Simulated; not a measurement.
## Geometry relaxation of BeH2

BeH2 (P1, 12 atoms in the cell), computed with DFT, PBE, plane waves, PAW, no spin polarisation.

The structure was made by a generator, so it may or may not be a known phase. Some settings of this run were made unusual or wrong on purpose. Figures and captions count atoms from 1; the log counts them from 0 in places.

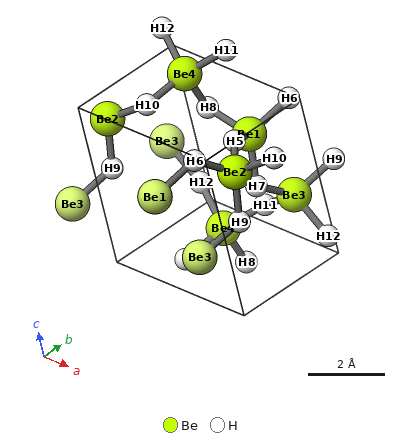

*The input geometry (ball-and-stick view of the cell of the calculation, seen at an oblique angle; neighbours outside the cell are drawn fainter; atoms are numbered from 1 in the order of the input).*

## The input
```yaml
crystal:
  lattice:
    - [4.459027956, -0.0322878637, 0.0145409805]
    - [-0.7471239681, 4.7102158325, 0.0174599126]
    - [0.0064095645, -2.0007399028, 5.2006588483]
  atoms:
    - { symbol: Be, position: [0.6876740709, 0.784293651, 0.7487989177] }
    - { symbol: Be, position: [0.9439460788, 0.2999278328, 0.7872459436] }
    - { symbol: Be, position: [0.8410698769, 0.8943778589, 0.3653412178] }
    - { symbol: Be, position: [0.3149515411, 0.7189774386, 0.0373883052] }
    - { symbol: H, position: [0.7711633217, 0.5460007629, 0.8311887842] }
    - { symbol: H, position: [0.8188447923, 0.0891055842, 0.9045655837] }
    - { symbol: H, position: [0.7451866332, 0.6702911424, 0.4793597078] }
    - { symbol: H, position: [0.3675985638, 0.7959946733, 0.805275838] }
    - { symbol: H, position: [0.9718792283, 0.2008819316, 0.5176089341] }
    - { symbol: H, position: [0.2299618017, 0.3936018739, 0.9399929403] }
    - { symbol: H, position: [0.5765051254, 0.878526233, 0.2144588736] }
    - { symbol: H, position: [0.0881779558, 0.8527499575, 0.2009340338] }
basis:
  ecutwfc: 420
  ecutrho_ratio: 2
kpoints:
  mp_grid: { grid: [6, 6, 6] }
hamiltonian:
  xc: pbe
scf:
  occupations: { method: gaussian, width: 0.02 }
  max_iter: 75
output:
  forces: true
  eigenvalues: true
  stress: true
relax:
  adjacent_minimum: "off"
  f_tol: 0.01
  max_steps: 80
  cell: { stress_tol: 0.05 }
```

Command:
```bash
dft run input.yaml --threads 1 --pin off --max-ram 2560MiB --backend cpu --events-out ev --progress --plain --runs-dir out
```

## The program's output
```
Warning: basis.ecutrho_ratio = 2 (ecutrho = 840 eV) is below the records' recommended 1680 eV
settings of this run that can trade accuracy for cost: basis.ecutrho_ratio < 4. Do not mix this run's numbers with those of runs without the same settings; the input reference describes each key
The last accepted step is kept in [file] (removed where the run ends without a failure and the disk answers)
Engine: dft, aarch64-unknown-linux-gnu
Pseudopotentials: kind: paw
Pseudopotential: Be, paw, valence charge 2, recommended cutoff 420 eV (normal), Be.paw
Pseudopotential: H, paw, valence charge 1, recommended cutoff 420 eV (normal), H.paw
Functional definition: PBE
  parameter kappa = 0.804
  parameter beta = 0.06672455060314922
  exchange = pbe_x(kappa = kappa, mu = beta*pi^2/3)
  correlation = pbe_c(beta = beta)
Crystal: 12 atoms, lattice volume = 109.281 Å³
Basis set: ecut = 420 eV, 2133 PW (Γ), exchange–correlation on 60×60×64 points (8 copies of the dense FFT grid, shifted against one another)
Bands: 20, of which v1, the nominal top of the filled ones, is band 8 counted from 1 (7 counted from 0)
Symmetry: 1 space group operations
Space group: P1 (ITA 1), of the structure as read, at distance tolerance 4.8e-5 Å
k-points: 112 of 216 (time reversal used)
Non-local potential: Be, projectors of the file, l = 0: 2, l = 1: 2, l = 2: 1
Non-local potential: H, projectors of the file, l = 0: 2, l = 1: 1
PAW form: soft (Blöchl's): semilocal exchange-correlation on the pseudo side does not see the compensation charge
PAW one-centre angular grid: Be, 110 points (default); XC on 64 Gauss nodes
PAW one-centre angular grid: H, 110 points (default); XC on 64 Gauss nodes
Initial density: superposition of atomic densities (neutral atoms: chi_scale 0, normalization atom), corrected by the library's trained network
Initial wavefunctions: pseudopotential atomic-orbital guess
Functional: x = pbe(κ = 0.804, μ = 0.2195149727645171), c = pbe(β = 0.06672455060314922)
SCF iter   1: F=—  HF=-497.976606 eV  |F-HF|=—  |Δ(HF+E_count)|=         —  Δρ=3.04e-3  dr2=1.76e-2  ethr=1.77e-3  ⟨swp⟩=5.7  Hψ=12927  notcnv=0  defer=165
preconditioner: auto → none  [insulator: Δε(μ)=4.539 eV  Ē_g=11.458 eV  σ=0.020 eV  W_gap=1.00  n_scr=16 (ndim 8)  ℏωp=14.2 eV  f_vac=0.061  D(μ)=0.00/eV (n_scr^D=0)  ε∞_Penn≈2.5]
SCF iter   2: F=—  HF=-497.973930 eV  |F-HF|=—  |Δ(HF+E_count)|=   2.68e-3  Δρ=1.32e-3  dr2=1.57e-3  ethr=1.10e-4  ⟨swp⟩=3.0  Hψ=4568  notcnv=0  defer=602
SCF iter   3: F=—  HF=-497.974533 eV  |F-HF|=—  |Δ(HF+E_count)|=   6.03e-4  Δρ=4.78e-4  dr2=1.91e-4  ethr=9.80e-6  ⟨swp⟩=3.0  Hψ=3275  notcnv=0  defer=602
SCF iter   4: F=—  HF=-497.974686 eV  |F-HF|=—  |Δ(HF+E_count)|=   1.53e-4  Δρ=9.55e-5  dr2=8.23e-6  ethr=1.20e-6  ⟨swp⟩=2.2  Hψ=2562  notcnv=0  defer=602
SCF iter   5: F=—  HF=-497.974623 eV  |F-HF|=—  |Δ(HF+E_count)|=   6.32e-5  Δρ=1.78e-5  dr2=4.48e-7  ethr=5.14e-8  ⟨swp⟩=2.0  Hψ=2514  notcnv=0  defer=602
SCF iter   6: F=-497.974623 eV  HF=-497.974623 eV  |F-HF|=9.80e-9  |Δ(HF+E_count)|=   1.44e-7  Δρ=5.61e-6  dr2=3.74e-8  ethr=6.25e-10  ⟨swp⟩=9.3  Hψ=12203  notcnv=0
SCF 1 converged in 6 iterations: F = -497.974623 eV  dr2 = 3.74e-8
  greatest PAW one-centre occupation: 0.383 electrons in one spin orbital (limit 2), on the H atom at site 11 (counted from 0), in its partial waves of l = 0
relax step   1: F+E_penalty+E_count = -497.97462308 eV  Δ(F+E_penalty+E_count) = +0.000e0 eV  max|allowed force component| = 2.872e-3 eV/Å  Δτ_max = 0.0000 Å  P = +0.024 GPa  Ω = 109.281 Å³  (6 SCF iters, dr2 threshold 1.00e-7 eV, accepted)
Initial density: handed on by an earlier stage of this run
Initial wavefunctions: pseudopotential atomic-orbital guess (no wavefunctions were taken with the density)
iter 1 solved again at ethr=9.96e-7 eV; its pass at ethr=3.10e-3 eV (dr2=1.59e-4 eV) is discarded
SCF iter   1: F=—  HF=-497.974693 eV  |F-HF|=—  |Δ(HF+E_count)|=         —  Δρ=6.11e-6  dr2=4.36e-8  ethr=9.96e-7  ⟨swp⟩=3.0  Hψ=18426  notcnv=0
eigensolver tolerance schedule: the retry pair's looser diagonalisation over-reported the residual by 3651.92 of it (diagonalisation noise at an unbounded share of the residual, at the tolerance the schedule requests for it); recorded, not acted on — ethr = c·dr2/N_el stays at c = 1.0e-1
preconditioner: auto → none  [insulator: Δε(μ)=4.499 eV  Ē_g=11.461 eV  σ=0.020 eV  W_gap=1.00  n_scr=16 (ndim 8)  ℏωp=14.2 eV  f_vac=0.046  D(μ)=0.00/eV (n_scr^D=0)  ε∞_Penn≈2.5]
SCF iter   2: F=—  HF=-497.974623 eV  |F-HF|=—  |Δ(HF+E_count)|=   7.03e-5  Δρ=4.02e-6  dr2=1.54e-8  ethr=2.73e-10  ⟨swp⟩=3.4  Hψ=3945  notcnv=0
SCF iter   3: F=—  HF=-497.974623 eV  |F-HF|=—  |Δ(HF+E_count)|=   3.99e-9  Δρ=2.25e-6  dr2=3.14e-9  ethr=9.61e-11  ⟨swp⟩=1.0  Hψ=2240  notcnv=0
SCF iter   4: F=—  HF=-497.974623 eV  |F-HF|=—  |Δ(HF+E_count)|=   5.02e-9  Δρ=3.59e-7  dr2=1.22e-10  ethr=1.96e-11  ⟨swp⟩=2.0  Hψ=3131  notcnv=0
SCF iter   5: F=-497.974623 eV  HF=-497.974623 eV  |F-HF|=5.80e-12  |Δ(HF+E_count)|=  3.19e-11  Δρ=1.78e-7  dr2=3.27e-11  ethr=1.00e-12  ⟨swp⟩=4.0  Hψ=5168  notcnv=0
SCF 2 converged in 5 iterations: F = -497.974623 eV  dr2 = 3.27e-11
relax step   2: F+E_penalty+E_count = -497.97462309 eV  Δ(F+E_penalty+E_count) = -1.345e-8 eV  max|allowed force component| = 3.008e-3 eV/Å  Δτ_max = 0.0000 Å  P = +0.024 GPa  Ω = 109.281 Å³  stress off target by 4.90e-2 GPa  SCF on the basis re-selected at this cell (its energy is not comparable with the rows above)  (5 SCF iters)
```

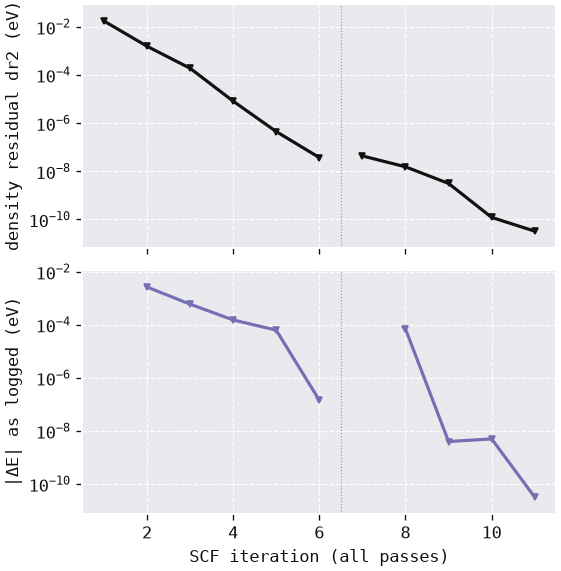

*Convergence of the self-consistent field: density residual dr2 and size of the energy change against the SCF iteration. The dotted lines part the SCF passes of the relaxation: geometry steps, rejected trials and re-solves on a re-selected basis.*

The passes take 6 and 5 iterations.

```
basis re-selected at this cell: Δ(F+E_penalty+E_count) = -1.345e-8 eV, ΔP = +0.000 GPa vs the last step (what re-selecting the basis moved, of the pressure what is left beyond the Pulay correction that the steps carried, after the strain that the cell walked since its last selection, with what the two solves' SCF thresholds leave and, on support functions, any second-order correction that the steps lacked; it is no measure of the basis error at this ecutwfc). This SCF's stress stands 4.90e-2 GPa from its target on what of the cell is left free (relax.cell.stress_tol is 5.00e-2 GPa) and its largest allowed force component is 3.01e-3 eV/Å (relax.f_tol is 1.00e-2 eV/Å): within both
SCF converged after 5 iterations
Free energy (F): -497.974623 eV
Harris-Foulkes:  -497.974623 eV  (|F-HF|=5.80e-12)
Internal energy: -497.974623 eV  (E = F + TS)
E sigma→0 (E₀):  -497.974623 eV
Fermi energy:    0.354631 eV
--- Per-component energies (eV) ---
  E_band       = -71.969155
  E_kinetic    = 190.237464
  E_local      = -244.964179  (includes V_loc(G=0)·N_el)
  E_nonlocal   = 31.335590
  E_hartree    = 67.868107
  E_xc         = -148.970644
  E_vxc        = -173.059641  (∫ρ·V_xc dr)
  E_paw        = -242.744969  (= ΣΔE_a)
  E_vpaw       = -11.313214  (= ΣTr[D̂ρ^β])
  E_aug_tail   = 0.058626  (compensation charges beyond the density's cutoff)
  E_ewald      = -150.794618
  E_smearing   = -0.000000  (= −TS)
  E_closure    = 0.000000  (closes the sum)
  Σ components = -497.974623   (vs F -497.974623, Δ=0.00e0)
--- Forces (eV/Å), atoms counted from 1 ---
  atom   1  Be    -0.00021902     0.00099445     0.00155759
  atom   2  Be    -0.00030192    -0.00049917     0.00251833
  atom   3  Be     0.00042694    -0.00285717    -0.00121978
  atom   4  Be     0.00031509    -0.00068428    -0.00127408
  atom   5  H     -0.00003319     0.00050298     0.00097969
  atom   6  H     -0.00119618    -0.00163816    -0.00131158
  atom   7  H     -0.00160254     0.00030202    -0.00055304
  atom   8  H      0.00132210     0.00180092     0.00017697
  atom   9  H      0.00095927     0.00116876     0.00064919
  atom  10  H     -0.00101463    -0.00072504     0.00164040
  atom  11  H      0.00051515     0.00123124    -0.00015483
  atom  12  H      0.00083024     0.00040506    -0.00300795
  max |Σ_I F_I| component: 1.61e-6 eV/Å
--- Stress (GPa, compression-positive) ---
        0.023220      -0.019238      -0.004874
       -0.019228       0.033904      -0.008471
       -0.004842      -0.008463       0.015149
  P = ⅓ Tr σ = 0.0241 GPa (0.241 kbar)
--- Band table (eV; the first three rows and the last of 112) ---
  k-point 0: bands = ["-8.5810", "-5.1981", "-4.8628", "-4.2175", "-3.8305", "-3.2699", "-2.9899", "-2.4054", "3.4148", "3.9840", "4.3882", "5.0131", "6.0052", "6.6560", "6.8715", "7.6758", "8.3926", "9.0057", "9.1471", "9.6927"]
  k-point 1: bands = ["-8.4858", "-5.9127", "-4.3084", "-4.1523", "-3.8047", "-3.3379", "-2.9312", "-2.3267", "3.1045", "4.2458", "4.4983", "5.0055", "6.0563", "6.5574", "7.2628", "7.4486", "8.3085", "8.6902", "9.2805", "9.6679"]
  k-point 2: bands = ["-8.2271", "-6.6754", "-4.2398", "-3.9196", "-3.6011", "-3.4350", "-2.7793", "-2.1918", "2.7881", "4.4386", "4.7365", "5.2403", "5.8180", "6.4401", "7.1042", "7.8854", "8.1295", "8.6980", "9.0233", "10.0723"]
  k-point 111: bands = ["-6.7946", "-6.3140", "-5.7109", "-4.6578", "-4.0934", "-3.9496", "-3.6681", "-1.9717", "3.3411", "5.0915", "5.3833", "6.0829", "6.6083", "6.9966", "7.2642", "8.6798", "9.0182", "9.2788", "9.4951", "10.0674"]
--- Relaxed structure (1 steps of the walk, 1 accepted, 1 SCFs on fresh bases) ---
  F+E_penalty+E_count = -497.97462309 eV   max|allowed force component| = 3.008e-3 eV/Å   (the final SCF, on the basis selected at the relaxed cell)
  cell:  # Å, volume = 109.2810 Å³
    - [4.459027956, -0.0322878637, 0.0145409805]
    - [-0.7471239681, 4.7102158325, 0.0174599126]
    - [0.0064095645, -2.0007399028, 5.2006588483]
  atoms:
    - { symbol: Be, position: [0.6876740709, 0.7842936510000003, 0.7487989177000001] }
    - { symbol: Be, position: [0.9439460788, 0.2999278328000001, 0.7872459436000001] }
    - { symbol: Be, position: [0.8410698769000001, 0.8943778589000001, 0.36534121780000006] }
    - { symbol: Be, position: [0.3149515411000001, 0.7189774386000001, 0.037388305200000006] }
    - { symbol: H, position: [0.7711633217, 0.5460007629000001, 0.8311887842000001] }
    - { symbol: H, position: [0.8188447923000001, 0.08910558420000009, 0.9045655837] }
    - { symbol: H, position: [0.7451866332, 0.6702911424, 0.47935970780000003] }
    - { symbol: H, position: [0.36759856380000006, 0.7959946733000001, 0.805275838] }
    - { symbol: H, position: [0.9718792282999998, 0.2008819316, 0.5176089341] }
    - { symbol: H, position: [0.22996180170000005, 0.39360187390000007, 0.9399929403] }
    - { symbol: H, position: [0.5765051254000001, 0.8785262330000001, 0.2144588736] }
    - { symbol: H, position: [0.08817795580000001, 0.8527499575000002, 0.20093403380000002] }
settings of this run that can trade accuracy for cost: basis.ecutrho_ratio < 4. Do not mix this run's numbers with those of runs without the same settings; the input reference describes each key
```

## Trajectory as extended XYZ (Å, eV, eV/Å), 2 frames, from step=1 to step=2
```
12
Lattice="4.4590 -0.0323 0.0145 -0.7471 4.7102 0.0175 0.0064 -2.0007 5.2007" Properties=species:S:1:pos:R:3:forces:R:3 step=1 energy=-497.97462 pressure_GPa=0.02
Be    2.4852    2.1738    3.9179   -0.0003   0.0010   0.0015
Be    3.9900   -0.1928    4.1132   -0.0003  -0.0005   0.0025
Be    3.0845    3.4546    1.9279    0.0004  -0.0028  -0.0012
Be    0.8675    3.3016    0.2116    0.0003  -0.0007  -0.0013
H     3.0360    0.8839    4.3435    0.0000   0.0005   0.0010
H     3.5905   -1.4165    4.7178   -0.0012  -0.0016  -0.0013
H     2.8251    2.1741    2.5155   -0.0016   0.0004  -0.0006
H     1.0496    2.1263    4.2072    0.0013   0.0018   0.0001
H     4.1869   -0.1208    2.7095    0.0009   0.0011   0.0006
H     0.7374   -0.0342    4.8988   -0.0010  -0.0008   0.0016
H     1.9157    3.6904    1.1390    0.0006   0.0013   0.0000
H    -0.2426    3.6118    1.0612    0.0007   0.0004  -0.0029
12
Lattice="4.4590 -0.0323 0.0145 -0.7471 4.7102 0.0175 0.0064 -2.0007 5.2007" Properties=species:S:1:pos:R:3:forces:R:3 step=2 energy=-497.97462 pressure_GPa=0.02
Be    2.4852    2.1738    3.9179   -0.0002   0.0010   0.0016
Be    3.9900   -0.1928    4.1132   -0.0003  -0.0005   0.0025
Be    3.0845    3.4546    1.9279    0.0004  -0.0029  -0.0012
Be    0.8675    3.3016    0.2116    0.0003  -0.0007  -0.0013
H     3.0360    0.8839    4.3435    0.0000   0.0005   0.0010
H     3.5905   -1.4165    4.7178   -0.0012  -0.0016  -0.0013
H     2.8251    2.1741    2.5155   -0.0016   0.0003  -0.0006
H     1.0496    2.1263    4.2072    0.0013   0.0018   0.0002
H     4.1869   -0.1208    2.7095    0.0010   0.0012   0.0006
H     0.7374   -0.0342    4.8988   -0.0010  -0.0007   0.0016
H     1.9157    3.6904    1.1390    0.0005   0.0012  -0.0002
H    -0.2426    3.6118    1.0612    0.0008   0.0004  -0.0030
```

## What the run reported

- outcome: converged
- space group (tolerance 0.01 Å): P1 (1)
- electrons treated: 16
- free energy: −497.9746 eV
- Fermi energy: 0.355 eV
- gap on the k-point mesh: 4.50 eV
- pressure: 0.02 GPa
- final volume: 109.28 Å³
- largest force (length of the vector) at the end: 0.003 eV/Å
- final cell: a = 4.459 Å, b = 4.769 Å, c = 5.572 Å, α = 110.57°, β = 89.61°, γ = 99.43°
- hardware: 1 thread of Arm Neoverse V1, 24 GiB of memory available, shared host
- wall time: 46 s
- peak memory: 0.47 GiB

## Remarks

The input was spoiled on purpose: a density cutoff below the usual four times the waves' (`basis.ecutrho_ratio`). It hardly changed the energy here: the run converged to that of the sound run within 1 meV per atom. Warnings of the run: the cutoff is below the recommended one.
